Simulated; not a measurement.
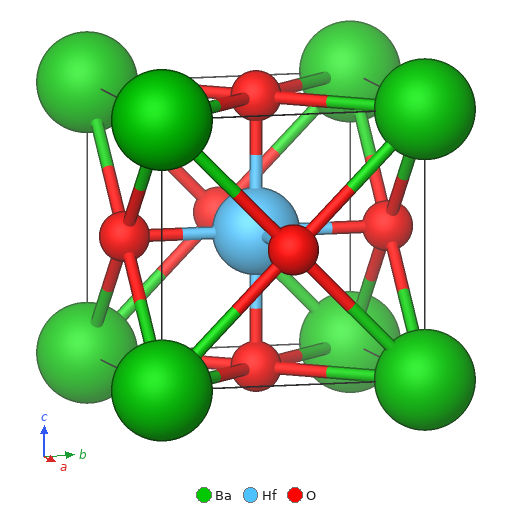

System: BaHfO₃, space group Pm-3m (No. 221) (cell built by us, not taken from a database). The picture shows the cell.

Starting cell:
```
CELL_PARAMETERS angstrom
4.17706 0.00000 0.00000
0.00000 4.17706 0.00000
0.00000 0.00000 4.17706
ATOMIC_POSITIONS crystal
Ba 0.00000 0.00000 0.00000
Hf 0.50000 0.50000 0.50000
O 0.50000 0.50000 0.00000
O 0.50000 0.00000 0.50000
O 0.00000 0.50000 0.50000
```

Method: Born effective charges by linear response at the zone centre, in units of the proton charge, Cartesian axes of the given cell; DFT, r2SCAN, plane waves, PAW. Level: r2SCAN, no spin polarisation.

- periodic directions: 3
- potentials: PAW
- wave cutoff: 500 eV
- k mesh: 6×6×6

Predict the mean Born effective charge of each atom. The cases: Ba; Hf; O 1; O 2; O 3.

The largest in size is that of Hf, 5.76 e, and the charges add up to 0.00 e. O 1, O 2 and O 3 are equally anisotropic; for O 1: its diagonal components run from −4.50 to −2.00 e.

```csv
atom,mean Born effective charge (e),Born charge xx (e),Born charge zz (e)
Ba,2.732,2.732,2.732
Hf,5.761,5.761,5.761
O 1,-2.831,-1.997,-4.499
O 2,-2.831,-1.997,-1.997
O 3,-2.831,-4.499,-1.997
```

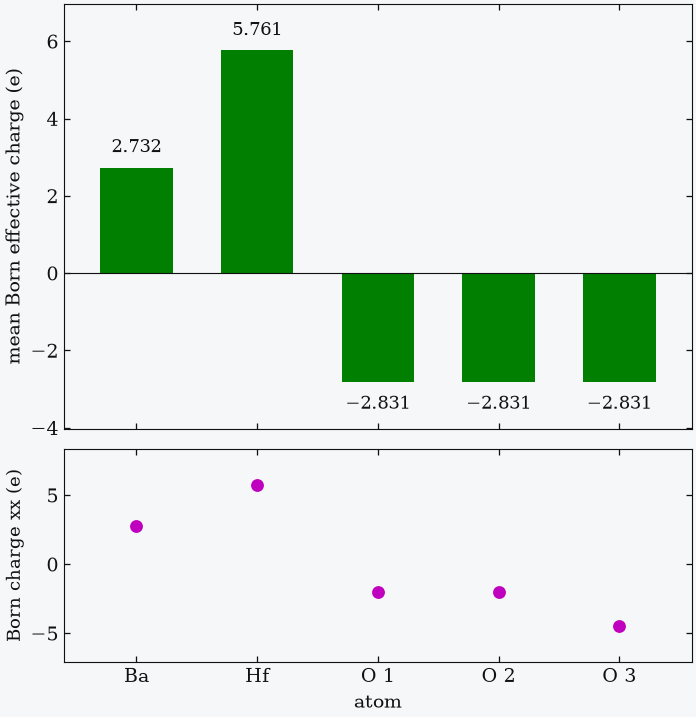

Caveats: empty bands loosely converged; reference bands not vouched for.

Cost: the run behind this (5 atoms in its input) took 50 s of wall time on one NVIDIA H100 GPU, with 2 threads of AMD EPYC 7R13 (Zen 3). The host was shared, so the time is rough. The program was a development build.
